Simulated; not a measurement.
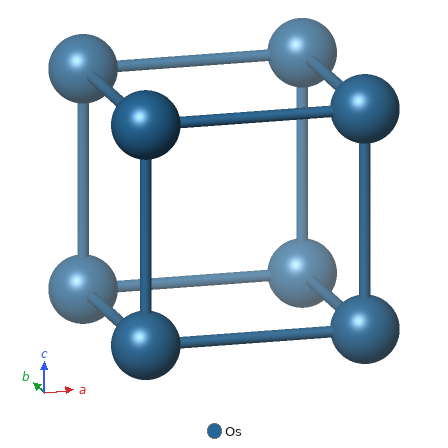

System: Os, space group Pm-3m (No. 221). The picture shows the conventional cell.

The given structure:
```xyz
1
Lattice="2.5576 0.0000 0.0000 0.0000 2.5576 0.0000 0.0000 0.0000 2.5576" Properties=species:S:1:pos:R:3 pbc="T T T"
Os    0.0000    0.0000    0.0000
```

Computed with an electronic-structure code: plane-wave DFT, scalar-relativistic PAW made under PBE with cores redone for the functional, no dispersion; the given relaxed cell is scaled uniformly, energy at zero smearing counts from the unscaled cell, pressure at the given Fermi-Dirac smearing is positive in compression. Level: PBE, no spin polarisation.

```csv
setting,value
wave cutoff,420 eV
smearing width,0.1 eV
k mesh,14×14×14
```

V(given) is 16.73 Å³/atom.

Describe the result: the energy change per atom and pressure against V/V(given). The V/V(given) takes the values 0.88, 0.92, 0.96, 1.00, 1.04, 1.08, 1.12.

A third-order Birch–Murnaghan fit gives V0 = 16.74 Å³/atom, B0 = 270 GPa and B′ = 4.6. The energy change per atom is 261 meV at V/V(given) 0.88 and 162 meV at 1.12; the lowest computed point is at V/V(given) 1.00 (0 meV), in a single well. The pressure falls from 46.91 GPa at V/V(given) 0.88 to −23.06 GPa at 1.12, and changes sign near 1.00.

| V/V(given) | energy change per atom (meV) | pressure (GPa) |
| --- | --- | --- |
| 0.88 | 261 | 46.91 |
| 0.92 | 107 | 27.84 |
| 0.96 | 25 | 12.61 |
| 1.00 | 0 | 0.45 |
| 1.04 | 20 | −9.25 |
| 1.08 | 77 | −16.96 |
| 1.12 | 162 | −23.06 |

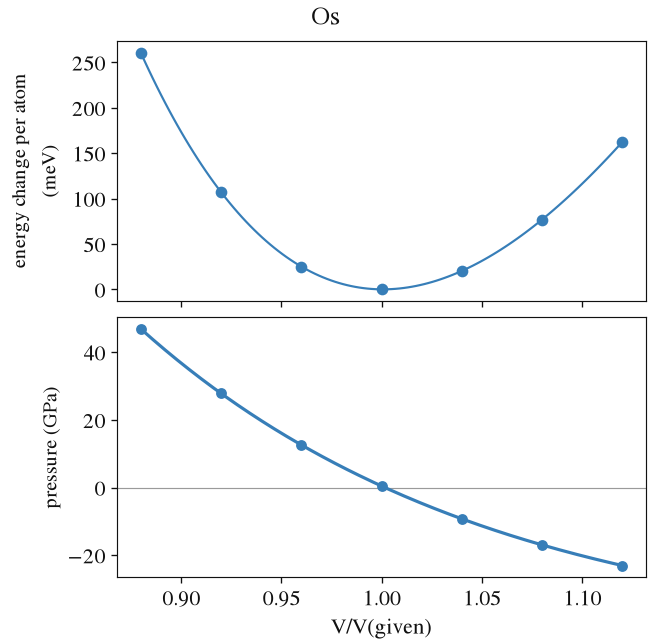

Time and hardware: 7 timed runs behind this (PBE equation of state) took 2.6 to 3.6 s of wall time each (median 3.1 s), on one thread of Intel Xeon Platinum 8259CL (Skylake/Cascade Lake). Launch command: `dft run input.yaml --threads 1 --pin off --max-ram 3584MiB --backend cpu --events-out ev --progress --plain --runs-dir out`. The hosts were shared with other jobs. The program was a development build.
